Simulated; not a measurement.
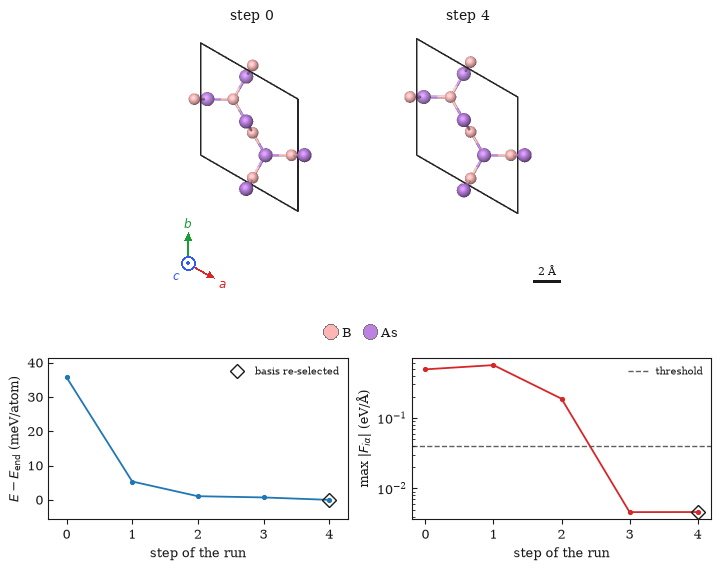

First and last geometry of a relaxation of a crystal of BAs (a generated structure, set up in P-6m2) (coarse preliminary run), with the history of the run. The picture is a ball-and-stick view of the cell of the calculation, seen along the c axis.

Method: DFT PBE, scalar-relativistic, plane waves, PAW.

Input
```yaml
crystal:
  lattice:
    - [8.39781315, 0.0, 0.0]
    - [-4.19890658, 7.27271953, 0.0]
    - [0.0, 0.0, 3.35912584]
  atoms:
    - { symbol: B, position: [0.53333332, 0.06666664, 0.0] }
    - { symbol: B, position: [0.93333336, 0.46666668, 0.0] }
    - { symbol: B, position: [0.53333332, 0.46666668, 0.0] }
    - { symbol: B, position: [0.33333333, 0.66666667, 0.5] }
    - { symbol: As, position: [0.46666668, 0.93333336, 0.5] }
    - { symbol: As, position: [0.06666664, 0.53333332, 0.5] }
    - { symbol: As, position: [0.46666668, 0.53333332, 0.5] }
    - { symbol: As, position: [0.66666667, 0.33333333, 0.0] }
basis:
  ecutwfc: 420
kpoints:
  mp_grid: { grid: [3, 3, 6] }
hamiltonian:
  xc: pbe
scf:
  occupations: { method: gaussian, width: 0.1 }
  lower_state_search: "off"
output:
  forces: true
  stress: true
  eigenvalues: true
relax:
  adjacent_minimum: "off"
  f_tol: 0.04
  max_steps: 70
  cell: { stress_tol: 0.4 }
```

Run as
```bash
dft run input.yaml --threads 1 --pin off --max-ram 2560MiB --backend cpu --events-out ev --progress --plain --runs-dir out
```

Q: Read the history and describe the run.

A: It converged. The energy falls by 35.7 meV per atom in 3 accepted moves (4 points after the start). Largest force component: 0.49 eV/Å at the start, 0.0046 eV/Å at the end. Pressure: 3.18 GPa at the start and 0.00 GPa at the end. The SCF was repeated once at an unchanged geometry on a basis and grid sized afresh for the cell, which shifted the energy by 0.7 meV per atom at most. The largest moves relative to the cell, 0.017 Å, are those of As5, As6 and As7. As7 goes along [−1 1 0]. B stays in place. The volume changes by +5.6 %, with a = b 8.398 → 8.716 Å (+3.8 %), c 3.359 → 3.292 Å (−2.0 %). Some distances before and after: B1–As8 1.939 → 2.012 Å, B4–As5 1.939 → 1.996 Å. Bond angles that change, for instance: B2–As6–B2 120.0° → 116.2°, As6–B2–As6 120.0° → 116.2°. The space group stays P-6m2 (No. 187).

Run time: the PBE cell relaxation behind this (8 atoms in its input) took 1.7 min of wall time on one thread of Intel Xeon at 2.5 GHz (Skylake/Cascade Lake), with a peak memory of 0.47 GiB. The host was shared, so the time is rough. The program was a development build.
